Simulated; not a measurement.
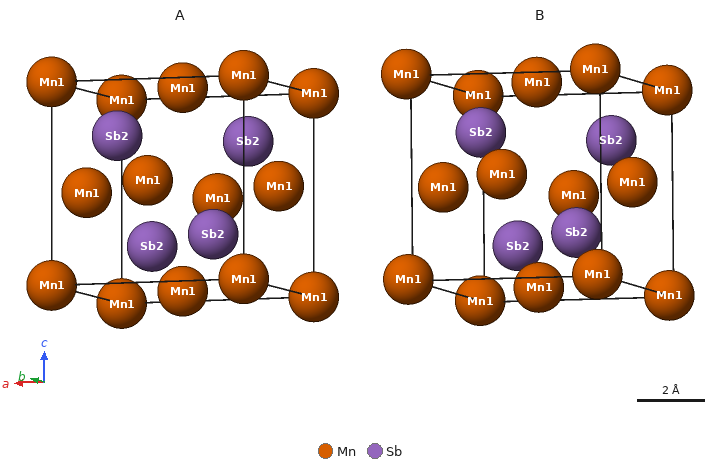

Two geometries of crystalline MnSb (built on the zincblende type): one is the relaxed structure, the other was perturbed away from it. Style: spheres-only. Shown: the conventional cell (4 times the calculation's cell), from a free direction. Lengths and directions refer to the drawn axes.

Method: DFT r2SCAN, scalar-relativistic, plane waves, PAW. (plane-wave cutoff 500 eV; k-point mesh 10 × 10 × 10; occupations gaussian; smearing width 0.05 eV; collinear spin)

### Which one is perturbed?

Structure B is the perturbed one. The cell is strained by +2.2 % roughly along [1 2 3], −1.1 % along [1 2 −2], −2.3 % along [2 −1 0] (volume −1.2 %) and atoms are displaced by 0.16 Å relative to the cell: Mn1 0.16 Å along [3 0 1], Sb2 0.16 Å along [−3 0 −1]. No relaxation follows. It costs 198 meV per atom. Pressure: 0.2 GPa before, 3.7 GPa after. The principal stresses (compression positive) are 15.0 GPa along [1 −2 2], 0.7 GPa along [3 0 −1], −4.7 GPa along [1 3 3]. The largest forces, 2.4 eV/Å, act on Mn1 and Sb2; on Sb2 it points along [2 −1 1]. The forces mostly point back along the displacements (cosine −0.94). The absolute magnetisation per cell goes from 4.84 to 4.79 μB (net moment 4.00 and 4.00 μB). Some distances before and after: Mn–Sb 2.681 → 2.405 to 2.949 Å. The space group (tolerance 0.01 Å) goes from F-43m (No. 216) to P1 (No. 1).

Of two timed runs behind this (r2SCAN single point; inputs of 2 atoms), the shorter took 20 s of wall time and the longer 4.3 min, on 2 threads of Arm Neoverse V2. Launch command: `dft run input.yaml --threads 2 --pin off --max-ram 2662MiB --backend cpu --events-out ev --progress --plain --runs-dir out`. The hosts were shared with other jobs. The program was a development build.
